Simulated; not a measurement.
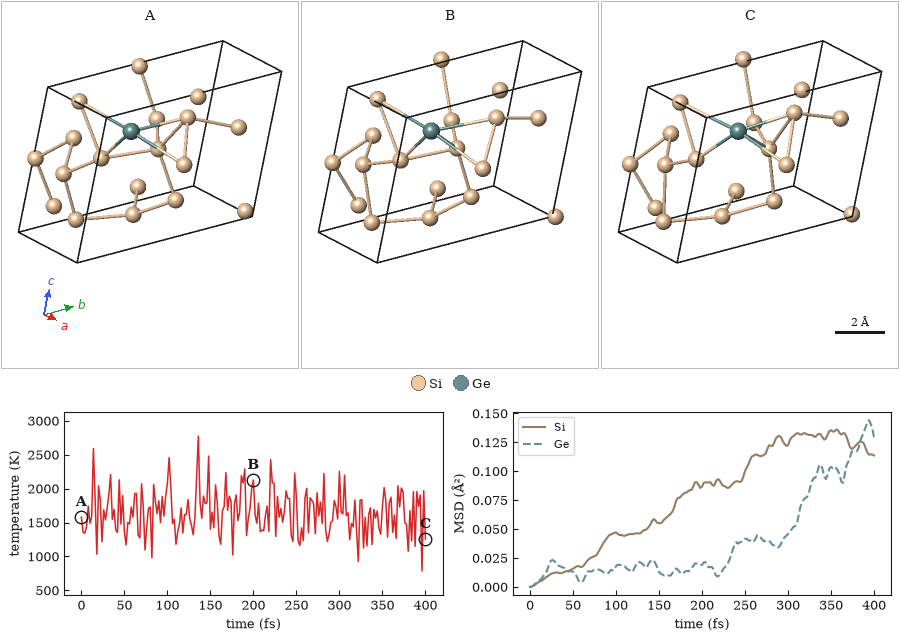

First-principles dynamics of Si with an interstitial Ge (17 atoms in the cell), 400 fs long. It starts from the last geometry of an earlier run, with fresh velocities. Frames (A at 0 fs, B at 200 fs, C at 400 fs) and the history of the run. Style: ball-and-stick. Shown: the reduced simulation cell, slightly off an axis. Bonds to atoms that aren't drawn are left out. Lengths and directions refer to the drawn axes.

Level of theory: DFT PBE, scalar-relativistic, plane waves, PAW. Set-up: plane-wave cutoff 420 eV; k-point mesh 2 × 2 × 2; Fermi-Dirac smearing 0.02 eV; low-accuracy preset; Langevin thermostat (NVT); set temperature 1680 K; time step 2 fs; friction 0.5 per fs.

> What do the frames and curves show?

The mean temperature in the second half is 1622 K (standard deviation 317 K). The potential energy in the second half lies on average 84.6 meV per atom above the first frame. Root-mean-square distances from the starting positions over the second half, with the common drift of all atoms taken out: Si 0.34 Å, Ge 0.26 Å. That is small against the typical shortest distance between atoms in the first frame, about 2.3 Å: the atoms vibrate about their sites and the arrangement holds. The friction is so strong that the slow modes are overdamped, and the motion no longer resembles free dynamics.

Limits of the set-up: the k-point mesh may be coarse for a cell with partly filled bands; the program's low-accuracy preset was used; the periodic images lie only 7.7 Å apart, so the values are limited by the cell's size.

Cost: 23 min on 1 thread of Arm Neoverse V1, with other jobs on the host, peak memory 0.62 GiB.

PAW datasets: the set soft_1.
